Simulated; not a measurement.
Run report: La2O3, geometry relaxation (part 1 of 2)

The run: geometry relaxation of La2O3 (Ibam, 10 atoms in the cell). Method and program: DFT, r2SCAN+rVV10, plane waves, PAW, no spin polarisation.

The structure was built on a prototype by a generator. The geometry comes from this level: PBEsol.

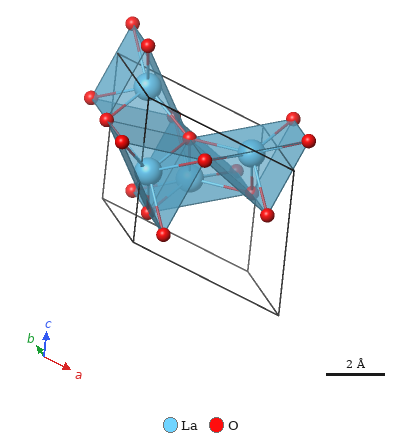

Fig. 1: The structure as given in the input (polyhedral view of the reduced cell, seen slightly off an axis; polyhedra are completed across the faces of the cell).

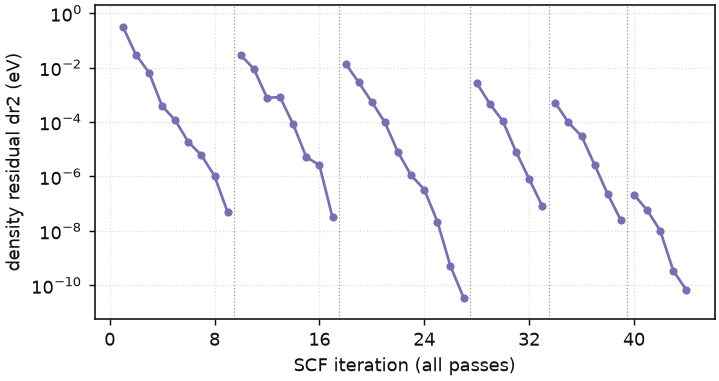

Fig. 2: Convergence of the self-consistent field: density residual dr2 against the SCF iteration. The dotted lines part the SCF passes of the relaxation: geometry steps, rejected trials and re-solves on a re-selected basis. The 6 passes take 5 to 10 iterations each, 44 in all.

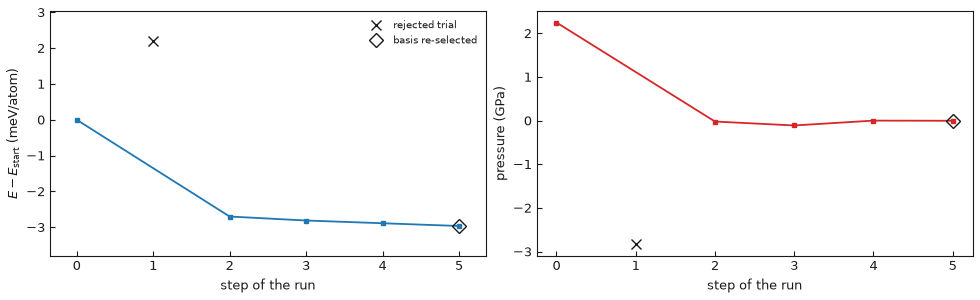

Fig. 3: Progress of the relaxation, step by step (the first geometry is step 0 here and step 1 in the log).

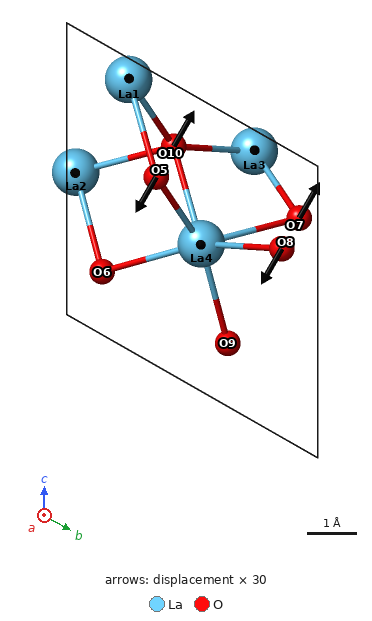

Fig. 4: The starting structure with the displacements (without the part carried along by the change of the cell) as black arrows, magnified 30 times (ball-and-stick view of the reduced cell, along the a axis). After 4 geometry steps the energy has fallen by 2.9 meV per atom. The largest force component goes from 0.14 to 0.00047 eV/Å. The pressure goes from 2.25 to 0.00 GPa. The line search rejected the trial step at point 1 (counted from 0) and went back. The largest moves relative to the cell, 0.029 Å, are those of O5, O7, O8 and O10. Largest moves by element: O 0.029 Å, La 0.007 Å. The volume changes by +1.2 %, with a 5.886 → 5.925 Å (+0.7 %), b 5.977 → 6.028 Å (+0.9 %), c 6.707 → 6.714 Å (+0.1 %), α 116.5° → 116.7°, β 116.0° → 116.2°. Distances before and after: La1–O5 2.390 → 2.421 Å, La1–O6 2.420 → 2.431 Å. The space group stays Ibam (No. 72). A last SCF at the same geometry on a re-selected plane-wave basis shifts the energy by −0.1 meV per atom. (Atoms are counted from 1 in the order of the input.)

The input that produced these results follows, with the program's output.

**The input**
```yaml
crystal:
  lattice:
    - [6.006155179, -2.9429167202, 0.4974689423]
    - [6.006155179, 2.9429167202, 0.4974689423]
    - [-3.3819925154, 0.0, 4.9279429465]
  atoms:
    - { symbol: La, position: [0.8405454927, 0.2322472938, 0.3197173806] }
    - { symbol: La, position: [0.5511609723, 0.9428335528, 0.5302979118] }
    - { symbol: La, position: [0.2322472938, 0.8405454927, -0.1802826194] }
    - { symbol: La, position: [0.9428335528, 0.5511609723, 1.0302979118] }
    - { symbol: O, position: [0.1765025301, 0.1764918925, 0.7098267158] }
    - { symbol: O, position: [0.8916961946, 0.8917007286, 0.925010415] }
    - { symbol: O, position: [0.6069025072, 0.6068928353, 1.1401915769] }
    - { symbol: O, position: [0.1764918925, 0.1765025301, 0.2098267158] }
    - { symbol: O, position: [0.8917007286, 0.8916961946, 0.425010415] }
    - { symbol: O, position: [0.6068928353, 0.6069025072, 0.6401915769] }
kpoints:
  mp_grid: { grid: [4, 4, 4] }
hamiltonian:
  xc: r2scan
  dispersion: rvv10
scf:
  occupations: { method: fermi_dirac, width: 0.03 }
relax:
  f_tol: 0.01
  cell: {}
  max_steps: 120
```

Launch command:
```bash
dft run input.yaml --threads 4 --pin off --max-ram 4608MiB --backend cpu --events-out ev --progress --plain --runs-dir out
```

**Output**
```
Engine: dft, aarch64-unknown-linux-gnu
Pseudopotentials: kind: paw
Pseudopotential: La, paw, valence charge 11, recommended cutoff 500 eV (meta_gga), La.paw
Pseudopotential: O, paw, valence charge 6, recommended cutoff 500 eV (meta_gga), O.paw
Functional definition: r2SCAN+rVV10
  parameter k0 = 0.174
  parameter k1 = 0.065
  parameter a1 = 4.9479
  exchange = r2scan_x(k0 = k0, k1 = k1, a1 = a1)
  correlation = r2scan_c + rvv10(11.95, 0.0093)
Crystal: 10 atoms, lattice volume = 184.111 Å³
Basis set: ecut = 500 eV, 4679 PW (Γ), exchange–correlation on 240×240×200 points (64 copies of the dense FFT grid, shifted against one another)
Bands: 50, of which v1, the nominal top of the filled ones, is band 40 counted from 1 (39 counted from 0)
Symmetry: 2 space group operations
Space group: Cc (ITA 9), of the structure as read, at distance tolerance 5.7e-5 Å
k-points: 24 of 64 (time reversal used)
Non-local potential: La, projectors of the file, l = 0: 3, l = 1: 2, l = 2: 2, l = 3: 3
Non-local potential: O, projectors of the file, l = 0: 2, l = 1: 2, l = 2: 1
PAW form: soft (Blöchl's): semilocal exchange-correlation on the pseudo side does not see the compensation charge
rVV10 density: all electrons in the spheres
PAW frozen core: La, regenerated for the run's functional (the file was generated under x = pbe(κ = 0.804, μ = 0.2195149727645171), c = pbe(β = 0.06672455060314922))
PAW frozen core: O, regenerated for the run's functional (the file was generated under x = pbe(κ = 0.804, μ = 0.2195149727645171), c = pbe(β = 0.06672455060314922))
PAW one-centre angular grid: La, 974 points (default); XC on 160 Gauss nodes
PAW one-centre angular grid: O, 302 points (default); XC on 160 Gauss nodes
Initial density: superposition of atomic densities (neutral atoms: chi_scale 0, normalization atom), corrected by the library's trained network
Initial wavefunctions: pseudopotential atomic-orbital guess
Functional: x = r2scan, c = r2scan + rvv10(b = 11.95, C = 0.0093); τ floored in thin density (d = 2e-4 eV/Å³)
SCF iter   1: F=—  HF=-28480.351737 eV  |F-HF|=—  |Δ(HF+E_count)|=         —  Δρ=1.15e-2  dr2=3.24e-1  dr2_τ=3.82e-1  ethr=1.77e-3  ⟨swp⟩=6.7  Hψ=5678  notcnv=0  defer=11
preconditioner: auto → Resta (q_TF=auto, 2.374 Å⁻¹)  ε∞=3.9  [insulator: Δε(μ)=3.373 eV  Ē_g=13.637 eV  σ=0.030 eV  W_gap=1.00  n_scr=34 (ndim 8)  ℏωp=23.2 eV  f_vac=0.104  D(μ)=0.00/eV (n_scr^D=0)  ε∞_Penn≈3.9]
SCF iter   2: F=—  HF=-28480.672943 eV  |F-HF|=—  |Δ(HF+E_count)|=   3.21e-1  Δρ=5.80e-3  dr2=2.98e-2  dr2_τ=1.08e-2  ethr=4.05e-4  ⟨swp⟩=4.0  Hψ=2542  notcnv=0  defer=115
SCF iter   3: F=—  HF=-28480.667865 eV  |F-HF|=—  |Δ(HF+E_count)|=   5.08e-3  Δρ=2.08e-3  dr2=6.59e-3  dr2_τ=6.18e-4  ethr=3.73e-5  ⟨swp⟩=3.6  Hψ=2319  notcnv=0  defer=19
automatic band count: iteration 3 solves 46 bands in place of 50: the levels show a gap, and the empty bands left out lie too high to hold charge; the band table lists the bands solved (type scf.n_extra_bands for more)
SCF iter   4: F=—  HF=-28480.667316 eV  |F-HF|=—  |Δ(HF+E_count)|=   5.49e-4  Δρ=6.19e-4  dr2=3.87e-4  dr2_τ=6.27e-5  ethr=8.24e-6  ⟨swp⟩=3.6  Hψ=2081  notcnv=0  defer=19
SCF iter   5: F=—  HF=-28480.667417 eV  |F-HF|=—  |Δ(HF+E_count)|=   1.02e-4  Δρ=2.55e-4  dr2=1.16e-4  dr2_τ=1.22e-5  ethr=4.83e-7  ⟨swp⟩=2.0  Hψ=2169  notcnv=0  defer=19
SCF iter   6: F=—  HF=-28480.667408 eV  |F-HF|=—  |Δ(HF+E_count)|=   9.55e-6  Δρ=9.85e-5  dr2=1.86e-5  dr2_τ=1.12e-6  ethr=1.45e-7  ⟨swp⟩=2.0  Hψ=1539  notcnv=0  defer=19
SCF iter   7: F=—  HF=-28480.667279 eV  |F-HF|=—  |Δ(HF+E_count)|=   1.29e-4  Δρ=5.30e-5  dr2=6.00e-6  dr2_τ=3.46e-7  ethr=2.32e-8  ⟨swp⟩=2.0  Hψ=1965  notcnv=0  defer=19
SCF iter   8: F=—  HF=-28480.667278 eV  |F-HF|=—  |Δ(HF+E_count)|=   6.85e-7  Δρ=2.24e-5  dr2=1.04e-6  dr2_τ=2.13e-8  ethr=7.50e-9  ⟨swp⟩=2.0  Hψ=1497  notcnv=0  defer=19
SCF iter   9: F=-28480.667278 eV  HF=-28480.667278 eV  |F-HF|=3.71e-8  |Δ(HF+E_count)|=   1.60e-7  Δρ=4.97e-6  dr2=4.84e-8  dr2_τ=1.04e-9  ethr=1.25e-10  ⟨swp⟩=3.0  Hψ=4607  notcnv=0
SCF 1 converged in 9 iterations: F = -28480.667278 eV  dr2 = 4.84e-8
  greatest PAW one-centre occupation: 0.968 electrons in one spin orbital (limit 2), on the La atom at site 2 (counted from 0), in its partial waves of l = 0
relax step   1: F+E_penalty+E_count = -28480.66727774 eV  Δ(F+E_penalty+E_count) = +0.000e0 eV  max|allowed force component| = 1.361e-1 eV/Å  Δτ_max = 0.0000 Å  P = +2.247 GPa  Ω = 184.111 Å³  (9 SCF iters, dr2 threshold 1.00e-7 eV, accepted)
Crystal: 10 atoms, lattice volume = 190.968 Å³
Basis set: ecut = 500 eV, 4859 PW (Γ), exchange–correlation on 240×240×200 points (64 copies of the dense FFT grid, shifted against one another)
rVV10 density: all electrons in the spheres
Initial density: handed on by an earlier stage of this run
Initial wavefunctions: those handed on with the density
iter 1 solved again at ethr=3.62e-5 eV; its pass at ethr=3.10e-3 eV (dr2=2.90e-2 eV) is discarded
SCF iter   1: F=—  HF=-28480.548700 eV  |F-HF|=—  |Δ(HF+E_count)|=         —  Δρ=3.08e-3  dr2=2.88e-2  dr2_τ=7.86e-2  ethr=3.62e-5  ⟨swp⟩=2.8  Hψ=6748  notcnv=0
automatic band count: iteration 1 solves 46 bands in place of 50: the levels show a gap, and the empty bands left out lie too high to hold charge; the band table lists the bands solved (type scf.n_extra_bands for more)
preconditioner: auto → Resta (q_TF=auto, 2.360 Å⁻¹)  ε∞=4.2  [insulator: Δε(μ)=3.002 eV  Ē_g=12.820 eV  σ=0.030 eV  W_gap=1.00  n_scr=34 (ndim 8)  ℏωp=22.8 eV  f_vac=0.115  D(μ)=0.00/eV (n_scr^D=0)  ε∞_Penn≈4.2]
SCF iter   2: F=—  HF=-28480.647226 eV  |F-HF|=—  |Δ(HF+E_count)|=   9.85e-2  Δρ=1.51e-3  dr2=8.98e-3  dr2_τ=1.69e-4  ethr=3.60e-5  ⟨swp⟩=3.8  Hψ=2301  notcnv=0
SCF iter   3: F=—  HF=-28480.645379 eV  |F-HF|=—  |Δ(HF+E_count)|=   1.85e-3  Δρ=5.57e-4  dr2=7.85e-4  dr2_τ=2.35e-5  ethr=1.12e-5  ⟨swp⟩=3.9  Hψ=2211  notcnv=0
SCF iter   4: F=—  HF=-28480.645465 eV  |F-HF|=—  |Δ(HF+E_count)|=   8.66e-5  Δρ=6.77e-4  dr2=8.17e-4  dr2_τ=9.07e-5  ethr=9.81e-7  ⟨swp⟩=2.0  Hψ=1974  notcnv=0
SCF iter   5: F=—  HF=-28480.645307 eV  |F-HF|=—  |Δ(HF+E_count)|=   1.58e-4  Δρ=2.15e-4  dr2=8.28e-5  dr2_τ=8.06e-6  ethr=9.81e-7  ⟨swp⟩=2.0  Hψ=1928  notcnv=0
SCF iter   6: F=—  HF=-28480.645301 eV  |F-HF|=—  |Δ(HF+E_count)|=   6.32e-6  Δρ=5.17e-5  dr2=5.15e-6  dr2_τ=2.24e-7  ethr=1.04e-7  ⟨swp⟩=2.0  Hψ=1576  notcnv=0
SCF iter   7: F=—  HF=-28480.645301 eV  |F-HF|=—  |Δ(HF+E_count)|=   4.48e-7  Δρ=3.97e-5  dr2=2.63e-6  dr2_τ=3.13e-7  ethr=1.25e-9  ⟨swp⟩=4.2  Hψ=4086  notcnv=0
SCF iter   8: F=-28480.645301 eV  HF=-28480.645301 eV  |F-HF|=9.71e-9  |Δ(HF+E_count)|=   5.29e-7  Δρ=4.06e-6  dr2=3.14e-8  dr2_τ=2.02e-9  ethr=1.25e-9  ⟨swp⟩=3.0  Hψ=4003  notcnv=0
SCF 2 converged in 8 iterations: F = -28480.645301 eV  dr2 = 3.14e-8
  greatest PAW one-centre occupation: 0.968 electrons in one spin orbital (limit 2), on the La atom at site 3 (counted from 0), in its partial waves of l = 0
relax step   2: F+E_penalty+E_count = -28480.64530052 eV  Δ(F+E_penalty+E_count) = +2.198e-2 eV  max|allowed force component| = 1.503e-1 eV/Å  Δτ_max = 0.0128 Å  P = -2.838 GPa  Ω = 190.968 Å³  energy of the carried Pulay correction = -2.544e-3 eV  (8 SCF iters, dr2 threshold 1.00e-6 eV, rejected (line search))
Crystal: 10 atoms, lattice volume = 186.663 Å³
Basis set: ecut = 500 eV, 4723 PW (Γ), exchange–correlation on 240×240×200 points (64 copies of the dense FFT grid, shifted against one another)
rVV10 density: all electrons in the spheres
iter 1 solved again at ethr=1.68e-5 eV; its pass at ethr=3.10e-3 eV (dr2=1.35e-2 eV) is discarded
SCF iter   1: F=—  HF=-28480.677982 eV  |F-HF|=—  |Δ(HF+E_count)|=         —  Δρ=2.83e-3  dr2=1.40e-2  dr2_τ=9.21e-2  ethr=1.68e-5  ⟨swp⟩=2.0  Hψ=6852  notcnv=0
automatic band count: iteration 1 solves 46 bands in place of 50: the levels show a gap, and the empty bands left out lie too high to hold charge; the band table lists the bands solved (type scf.n_extra_bands for more)
preconditioner: auto → Resta (q_TF=auto, 2.369 Å⁻¹)  ε∞=4.1  [insulator: Δε(μ)=3.293 eV  Ē_g=12.995 eV  σ=0.030 eV  W_gap=1.00  n_scr=34 (ndim 8)  ℏωp=23.1 eV  f_vac=0.096  D(μ)=0.00/eV (n_scr^D=0)  ε∞_Penn≈4.1]
SCF iter   2: F=—  HF=-28480.694754 eV  |F-HF|=—  |Δ(HF+E_count)|=   1.68e-2  Δρ=1.26e-3  dr2=2.87e-3  dr2_τ=1.69e-4  ethr=1.68e-5  ⟨swp⟩=3.5  Hψ=2340  notcnv=0
SCF iter   3: F=—  HF=-28480.694447 eV  |F-HF|=—  |Δ(HF+E_count)|=   3.07e-4  Δρ=5.07e-4  dr2=5.45e-4  dr2_τ=5.91e-5  ethr=3.59e-6  ⟨swp⟩=3.8  Hψ=2106  notcnv=0
SCF iter   4: F=—  HF=-28480.694423 eV  |F-HF|=—  |Δ(HF+E_count)|=   2.42e-5  Δρ=2.10e-4  dr2=9.65e-5  dr2_τ=1.03e-5  ethr=6.82e-7  ⟨swp⟩=2.0  Hψ=1697  notcnv=0
SCF iter   5: F=—  HF=-28480.694422 eV  |F-HF|=—  |Δ(HF+E_count)|=   9.96e-7  Δρ=6.25e-5  dr2=7.67e-6  dr2_τ=6.14e-7  ethr=1.21e-7  ⟨swp⟩=2.0  Hψ=1727  notcnv=0
SCF iter   6: F=—  HF=-28480.694425 eV  |F-HF|=—  |Δ(HF+E_count)|=   2.41e-6  Δρ=2.67e-5  dr2=1.11e-6  dr2_τ=1.26e-7  ethr=9.59e-9  ⟨swp⟩=2.0  Hψ=2058  notcnv=0
SCF iter   7: F=—  HF=-28480.694293 eV  |F-HF|=—  |Δ(HF+E_count)|=   1.31e-4  Δρ=1.39e-5  dr2=3.30e-7  dr2_τ=3.64e-8  ethr=1.38e-9  ⟨swp⟩=2.0  Hψ=1989  notcnv=0
SCF iter   8: F=—  HF=-28480.694293 eV  |F-HF|=—  |Δ(HF+E_count)|=   3.24e-8  Δρ=3.43e-6  dr2=2.21e-8  dr2_τ=5.63e-10  ethr=4.12e-10  ⟨swp⟩=2.0  Hψ=1536  notcnv=0
SCF iter   9: F=—  HF=-28480.694293 eV  |F-HF|=—  |Δ(HF+E_count)|=  5.09e-11  Δρ=4.44e-7  dr2=5.07e-10  dr2_τ=7.77e-12  ethr=2.77e-11  ⟨swp⟩=2.0  Hψ=1908  notcnv=0
SCF iter  10: F=-28480.694293 eV  HF=-28480.694293 eV  |F-HF|=1.82e-11  |Δ(HF+E_count)|=  5.82e-11  Δρ=1.31e-7  dr2=3.53e-11  dr2_τ=2.97e-12  ethr=1.00e-12  ⟨swp⟩=4.3  Hψ=4093  notcnv=0
SCF 3 converged in 10 iterations: F = -28480.694293 eV  dr2 = 3.53e-11
relax step   3: F+E_penalty+E_count = -28480.69429347 eV  Δ(F+E_penalty+E_count) = -2.702e-2 eV  max|allowed force component| = 5.883e-2 eV/Å  Δτ_max = 0.0293 Å  P = -0.021 GPa  Ω = 186.663 Å³  energy of the carried Pulay correction = -9.576e-4 eV  (10 SCF iters, accepted)
Crystal: 10 atoms, lattice volume = 186.659 Å³
rVV10 density: all electrons in the spheres
iter 1 solved again at ethr=3.47e-6 eV; its pass at ethr=3.10e-3 eV (dr2=2.78e-3 eV) is discarded
```

Timing: the r2SCAN+rVV10 relaxation behind this (10 atoms in its input) took 3.5 min of wall time on 4 threads of Arm Neoverse N1, with a peak memory of 1.4 GiB. The host was shared, so the time is rough. The program was a development build.
